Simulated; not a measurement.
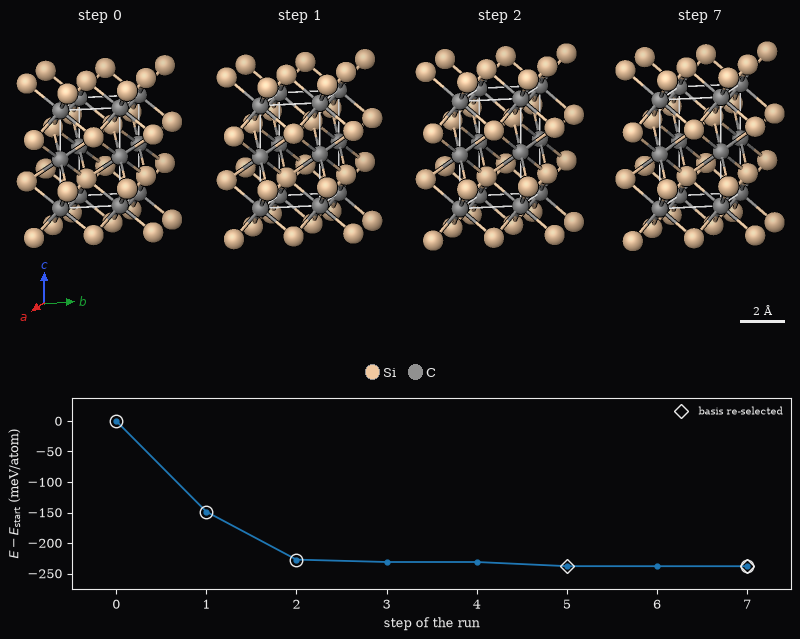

Frames of a relaxation of solid SiC (a generated structure, set up in P6_3/mmc) (coarse preliminary run), marked on the history of the run. Style: ball-and-stick. Shown: the cell of the calculation, slightly off an axis.

Method: DFT PBE, scalar-relativistic, plane waves, PAW.

The input:
```yaml
crystal:
  lattice:
    - [2.78884588, 0.0, 0.0]
    - [-1.39442294, 2.41521138, 0.0]
    - [0.0, 0.0, 4.59487355]
  atoms:
    - { symbol: Si, position: [0.33333333, 0.66666667, 0.75] }
    - { symbol: Si, position: [0.66666667, 0.33333333, 0.25] }
    - { symbol: C, position: [0.0, 0.0, 0.0] }
    - { symbol: C, position: [0.0, 0.0, 0.5] }
basis:
  ecutwfc: 420
kpoints:
  mp_grid: { grid: [9, 9, 4] }
hamiltonian:
  xc: pbe
scf:
  occupations: { method: gaussian, width: 0.1 }
  lower_state_search: "off"
output:
  forces: true
  stress: true
  eigenvalues: true
relax:
  adjacent_minimum: "off"
  f_tol: 0.04
  max_steps: 70
  cell: { stress_tol: 0.4 }
```

Run as
```bash
dft run input.yaml --threads 1 --pin off --max-ram 2048MiB --backend cpu --events-out ev --progress --plain --runs-dir out
```

What happens along the run?

Answer. After 5 accepted moves (7 points after the start) the energy has fallen by 238 meV per atom. All forces vanish by symmetry, so only the cell relaxes. The pressure goes from 47.99 to 0.02 GPa. The SCF was repeated twice at an unchanged geometry on a basis and grid sized afresh for the cell, which shifted the energy by 6.8 meV per atom at most. The atoms keep their places relative to the cell (all moves are under 0.005 Å). Cell: a = b 2.789 → 2.864 Å (+2.7 %), c 4.595 → 5.106 Å (+11.1 %). Volume +17.2 %. Near-neighbour distances that change, for instance: Si1–C3 1.978 → 2.089 Å. Bond angles that change, for instance: C3–Si2–C4 71.0° → 75.3°, C3–Si2–C3 89.7° → 86.6°, Si1–C3–Si1 89.7° → 86.6°. The space group stays P6_3/mmc (No. 194). Energy changes below include the shifts from bases selected anew. From step 0 to 1: volume +5.4 %, energy −149 meV per atom. From step 1 to 2: volume +8.1 %, energy −78.5 meV per atom. From step 2 to 7: volume +2.9 %, energy −10.8 meV per atom.

```
step  E − E(0), meV/atom  pressure, GPa  volume, Å³/atom                      note
   0                0.00          47.99            7.737                          
   1             -148.70          28.08            8.153                          
   2             -227.24           5.81            8.815                          
   3             -231.14           0.74            9.004                          
   4             -231.14          -0.08            9.040                          
   5             -237.95           0.76            9.040  same geometry, new basis
   6             -238.03           0.02            9.069                          
   7             -238.07           0.02            9.069  same geometry, new basis
```

Timing: the PBE cell relaxation behind this (4 atoms in its input) took 9.5 s (wall time) on one thread of Arm Neoverse V1, with a peak memory of 0.28 GiB. The host was shared, and the program was a development build.
